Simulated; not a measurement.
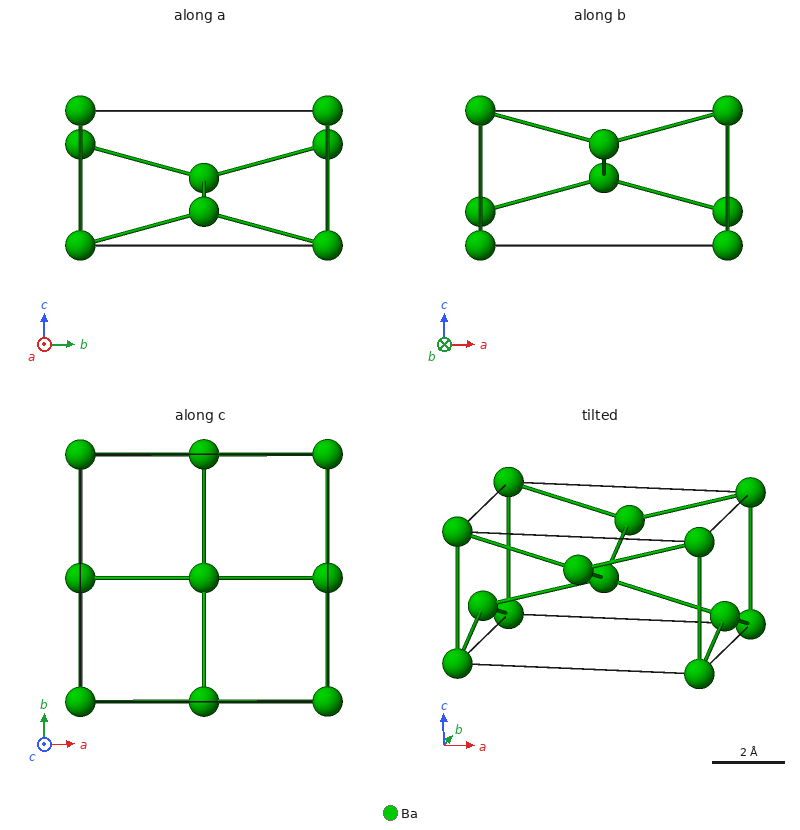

The image is a ball-and-stick drawing of a crystal, viewed along the a axis, along the b axis, along the c axis and slightly off an axis. The wireframe shows the drawn cell (a repeat of the simulation cell).

Lattice parameters: a = 6.9630 Å, b = 6.9630 Å, c = 3.7960 Å, α = 90.004°, β = 90.004°, γ = 89.922°.

### Write the structure as a CIF in P1 with every atom of the cell.

```cif
data_structure
_symmetry_space_group_name_H-M 'P 1'
_symmetry_Int_Tables_number 1
_cell_length_a 6.9630
_cell_length_b 6.9630
_cell_length_c 3.7960
_cell_angle_alpha 90.004
_cell_angle_beta 90.004
_cell_angle_gamma 89.922
_cell_volume 184.05
loop_
_atom_site_label
_atom_site_type_symbol
_atom_site_fract_x
_atom_site_fract_y
_atom_site_fract_z
_atom_site_occupancy
Ba1 Ba 0.0000 0.0000 0.0000 1
Ba2 Ba 0.0000 0.5000 0.2500 1
Ba3 Ba 0.5000 0.0000 0.7500 1
Ba4 Ba 0.5000 0.5000 0.5000 1
```

The initial geometry was a structure type filled with this element by a generator (whether the element takes this form wasn't checked). Earlier steps of the study may have refined or changed the cell and positions. A calculation with the program used it as input.

Run time: the run behind this (2 atoms in its input) needed 6.7 s of wall time on 2 threads of AMD EPYC 7R43 (Zen 3). The host was shared, and the program was a development build.
